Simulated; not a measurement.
## Geometry relaxation, with input and output: Ir (part 2 of 2)

Ir (I4₁/amd, 2 atoms in the cell); DFT, PBEsol, plane waves, PAW, no spin polarisation; cutoff 420 eV, 18×18×18 k-mesh, Fermi–Dirac smearing of 0.05 eV.

Geometry of the input (Å; fractional positions):
```
-2.3598  2.3598  1.3396
2.3598  -2.3598  1.3396
2.3598  2.3598  -1.3396
Ir -0.3750  -0.1250  -0.2500
Ir 0.3750  0.1250  0.2500
```

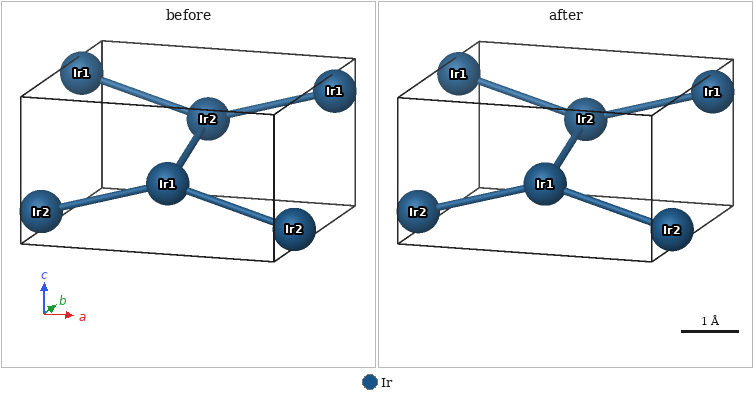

Before (left) and after (right) the relaxation, at one scale (ball-and-stick view of the cell 2 times as large as that of the calculation, set on its symmetry axes, seen slightly off an axis). No atom moves by more than 0.005 Å relative to the cell. The drawn cell changes at constant volume: a = b 4.720 → 4.733 Å (+0.3 %), c 2.679 → 2.664 Å (−0.6 %). Among the contacts that change: Ir1–Ir1 2.679 → 2.664 Å, Ir1–Ir2 2.453 → 2.459 Å. The space group stays I4_1/amd (No. 141). Over 2 geometry steps the energy falls by 1.1 meV per atom. All forces vanish by symmetry, so only the cell relaxes. The pressure goes from 17.35 to 17.01 GPa. A last SCF at the same geometry on a re-selected plane-wave basis shifts the energy by next to nothing (0.0 meV per atom). (Atoms are counted from 1 in the order of the input.)

```
basis re-selected at this cell: Δ(F+E_penalty+E_count) = -3.805e-7 eV, ΔP = +0.000 GPa vs the last step (what re-selecting the basis moved, of the pressure what is left beyond the Pulay correction that the steps carried, after the strain that the cell walked since its last selection, with what the two solves' SCF thresholds leave and, on support functions, any second-order correction that the steps lacked; it is no measure of the basis error at this ecutwfc). This SCF's stress stands 1.99e-2 GPa from its target on what of the cell is left free (relax.cell.stress_tol is 4.00e-2 GPa) and its largest allowed force component is 1.39e-17 eV/Å (relax.f_tol is 5.00e-3 eV/Å): within both
SCF converged after 8 iterations
Free energy (F): -23596.494365 eV
Harris-Foulkes:  -23596.494365 eV  (|F-HF|=0.00e0)
Internal energy: -23596.478648 eV  (E = F + TS)
E sigma→0 (E₀):  -23596.486506 eV
Entropy (-TS):   -0.015717 eV (-7.858 meV/atom)
Fermi energy:    23.862406 eV
--- Per-component energies (eV) ---
  E_band       = -220.491743
  E_kinetic    = 1249.397657
  E_local      = -2363.148577  (includes V_loc(G=0)·N_el)
  E_nonlocal   = 154.788265
  E_hartree    = 904.340184
  E_xc         = -533.013081
  E_vxc        = -599.417501  (∫ρ·V_xc dr)
  E_paw        = -18178.697585  (= ΣΔE_a)
  E_vpaw       = -470.792065  (= ΣTr[D̂ρ^β])
  E_aug_tail   = 0.000110  (compensation charges beyond the density's cutoff)
  E_ewald      = -4830.676190
  E_core_change = 0.530570  (= ΣΔE_core)
  E_smearing   = -0.015717  (= −TS)
  E_closure    = 0.000000  (closes the sum)
  Σ components = -23596.494365   (vs F -23596.494365, Δ=0.00e0)
--- Forces (eV/Å), atoms counted from 1 ---
  atom   1  Ir     0.00000000     0.00000000     0.00000000
  atom   2  Ir     0.00000000     0.00000000     0.00000000
  max |Σ_I F_I| component: 2.78e-17 eV/Å
--- Stress (GPa, compression-positive) ---
       17.017342      -0.000000       0.000000
       -0.000000      17.017342       0.000000
       -0.000000      -0.000000      16.987518
  P = ⅓ Tr σ = 17.0074 GPa (170.074 kbar)
--- Band table (eV; the first three rows and the last of 480) ---
  k-point 0: bands = ["-68.6936", "-68.5251", "-25.9883", "-25.9883", "-25.1947", "-25.1755", "-25.0602", "-25.0602", "13.4568", "16.3632", "17.4672", "18.3450", "19.1723", "22.6358", "22.6358", "22.7187", "22.7187", "25.6013", "27.0117", "29.4527", "29.4527"]
  k-point 1: bands = ["-68.6923", "-68.5263", "-25.9828", "-25.9823", "-25.2028", "-25.1744", "-25.0684", "-25.0593", "13.5171", "16.4076", "17.4966", "18.3229", "19.1416", "22.6315", "22.6633", "22.7488", "22.7580", "25.5394", "26.6709", "29.2010", "29.8550"]
  k-point 2: bands = ["-68.6885", "-68.5301", "-25.9663", "-25.9643", "-25.2258", "-25.1712", "-25.0926", "-25.0577", "13.6962", "16.5381", "17.5849", "18.2623", "19.0579", "22.6090", "22.7363", "22.8364", "22.8634", "25.3591", "25.9939", "28.5304", "30.7222"]
  k-point 479: bands = ["-68.6085", "-68.6085", "-26.1324", "-26.1324", "-25.1894", "-25.1894", "-24.9558", "-24.9558", "16.7508", "16.7508", "18.9741", "18.9741", "22.2328", "22.2328", "22.7556", "22.7556", "23.1226", "23.1226", "23.2088", "23.2088", "30.7412"]
--- Relaxed structure (3 steps of the walk, 3 accepted, 1 SCFs on fresh bases) ---
  F+E_penalty+E_count = -23596.49436453 eV   max|allowed force component| = 1.388e-17 eV/Å   (the final SCF, on the basis selected at the relaxed cell)
  cell:  # Å, volume = 29.8391 Å³
    - [-2.3667421458913918, 2.3667421458913918, 1.3317519876812158]
    - [2.3667421458913918, -2.3667421458913918, 1.3317519876812158]
    - [2.3667421458913918, 2.3667421458913918, -1.3317519876812158]
  atoms:
    - { symbol: Ir, position: [-0.375, -0.125, -0.25] }
    - { symbol: Ir, position: [0.375, 0.125, 0.25] }
```

**File rho_z.tsv**
```
# z_ang	rho[e/angstrom^3]
# format = dft-planar-average/11
# lattice	-2.366742146	2.366742146	1.331751988
# lattice	2.366742146	-2.366742146	1.331751988
# lattice	2.366742146	2.366742146	-1.331751988
# sites	2
# site	77	0.000000000	-1.183371073	-0.332937997
# site	77	-0.000000000	1.183371073	0.332937997
0.000000	6.069801e-1
0.144092	6.751028e-1
0.288183	8.625844e-1
0.432275	1.120249e0
0.576367	1.374380e0
0.720458	1.557940e0
0.864550	1.639325e0
1.008641	1.612106e0
1.152733	1.477834e0
1.296825	1.252612e0
1.440916	9.869032e-1
1.585008	7.562634e-1
1.729100	6.242817e-1
1.873191	6.242817e-1
2.017283	7.562634e-1
2.161375	9.869032e-1
2.305466	1.252612e0
2.449558	1.477834e0
2.593649	1.612106e0
2.737741	1.639325e0
2.881833	1.557940e0
3.025924	1.374380e0
3.170016	1.120249e0
3.314108	8.625844e-1
3.458199	6.751028e-1
```

**File v_z.tsv**
```
# z_ang	v_es[eV]	v_tot[eV]
# format = dft-planar-average/11
# xc	pbesol
# density_cutoff_ev	1680
# datasets	Ir=:simpson_from_first_knot:soft:shift=-882491
# lattice	-2.366742146	2.366742146	1.331751988
# lattice	2.366742146	-2.366742146	1.331751988
# lattice	2.366742146	2.366742146	-1.331751988
# sites	2
# site	77	0.000000000	-1.183371073	-0.332937997
# site	77	-0.000000000	1.183371073	0.332937997
0.000000	1.665479e1	3.612955e0
0.144092	1.586151e1	2.657047e0
0.288183	1.387269e1	2.305126e-1
0.432275	1.151075e1	-2.691403e0
0.576367	9.388005e0	-5.320037e0
0.720458	7.854812e0	-7.195976e0
0.864550	7.150259e0	-8.044948e0
1.008641	7.388538e0	-7.759100e0
1.152733	8.530187e0	-6.373382e0
1.296825	1.039452e1	-4.076062e0
1.440916	1.269096e1	-1.227942e0
1.585008	1.496652e1	1.570119e0
1.729100	1.644970e1	3.366512e0
1.873191	1.644970e1	3.366512e0
2.017283	1.496652e1	1.570119e0
2.161375	1.269096e1	-1.227942e0
2.305466	1.039452e1	-4.076062e0
2.449558	8.530187e0	-6.373382e0
2.593649	7.388538e0	-7.759100e0
2.737741	7.150259e0	-8.044948e0
2.881833	7.854812e0	-7.195976e0
3.025924	9.388005e0	-5.320037e0
3.170016	1.151075e1	-2.691403e0
3.314108	1.387269e1	2.305126e-1
3.458199	1.586151e1	2.657047e0
```

**Trajectory as extended XYZ (Å, eV, eV/Å), 4 frames, from step=1 to step=4**
```
2
Lattice="-2.3598 2.3598 1.3396 2.3598 -2.3598 1.3396 2.3598 2.3598 -1.3396" Properties=species:S:1:pos:R:3:forces:R:3 step=1 energy=-23596.49207 pressure_GPa=17.35
Ir    0.0000   -1.1799   -0.3349    0.0000   0.0000   0.0000
Ir    0.0000    1.1799    0.3349    0.0000   0.0000   0.0000
2
Lattice="-2.3714 2.3714 1.3265 2.3714 -2.3714 1.3265 2.3714 2.3714 -1.3265" Properties=species:S:1:pos:R:3:forces:R:3 step=2 energy=-23596.49337 pressure_GPa=16.82
Ir    0.0000   -1.1857   -0.3316    0.0000   0.0000   0.0000
Ir    0.0000    1.1857    0.3316    0.0000   0.0000   0.0000
2
Lattice="-2.3667 2.3667 1.3318 2.3667 -2.3667 1.3318 2.3667 2.3667 -1.3318" Properties=species:S:1:pos:R:3:forces:R:3 step=3 energy=-23596.49436 pressure_GPa=17.01
Ir    0.0000   -1.1834   -0.3329    0.0000   0.0000   0.0000
Ir    0.0000    1.1834    0.3329    0.0000   0.0000   0.0000
2
Lattice="-2.3667 2.3667 1.3318 2.3667 -2.3667 1.3318 2.3667 2.3667 -1.3318" Properties=species:S:1:pos:R:3:forces:R:3 step=4 energy=-23596.49436 pressure_GPa=17.01
Ir    0.0000   -1.1834   -0.3329    0.0000   0.0000   0.0000
Ir    0.0000    1.1834    0.3329    0.0000   0.0000   0.0000
```

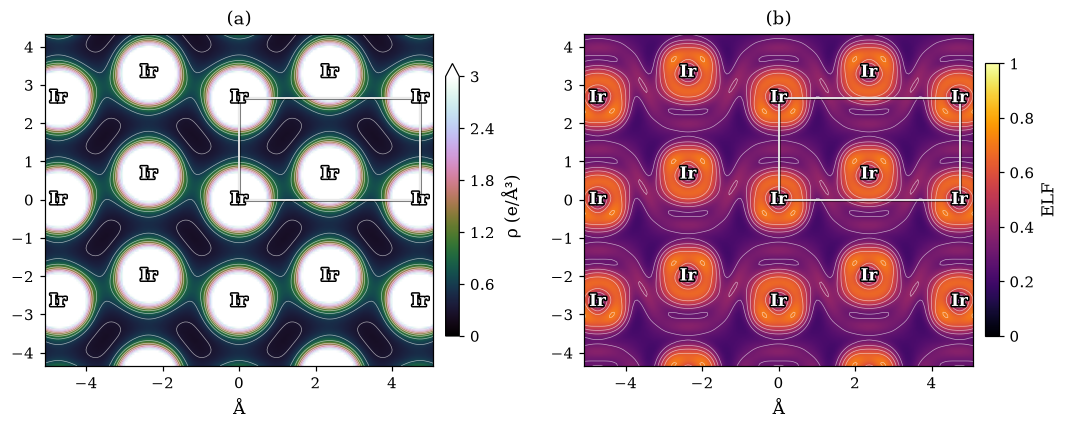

(a) valence electron density; (b) ELF on the (100) plane of the conventional cell. Ir–Ir (2.46 Å): the density is about 0.72 e/Å³ at the midpoint; the ELF is about 0.40 at the midpoint (metallic bonding. Away from the nuclei the density in this plane falls to 0.24 e/Å³ at its lowest. The strong features right at Ir lie inside the PAW spheres (semicore, d or f shells) and say nothing about bonding. The fields are those of the smooth PAW valence density.

**Summary**

- outcome: converged
- space group (tolerance 0.01 Å): I4₁/amd (141)
- electrons treated: 34
- free energy: −23596.4944 eV
- Fermi energy: 23.862 eV
- pressure: 17.01 GPa
- final volume: 29.84 Å³
- largest force (length of the vector) at the end: under 0.001 eV/Å
- final cell: a = 3.602 Å, b = 3.602 Å, c = 3.602 Å, α = 97.86°, β = 97.86°, γ = 136.61°
- wall time: 52 s
- peak memory: 0.52 GiB

**Remarks**

Settings noted for this run: hamiltonian.xc = "pbesol". Spin–orbit coupling is left out, which matters for Ir. The cell is under a pressure of 17.0 GPa at this level, so it is not at its volume of zero pressure.

Hardware used: one thread of Arm Neoverse V2. The host was shared with other jobs. The program was a development build.
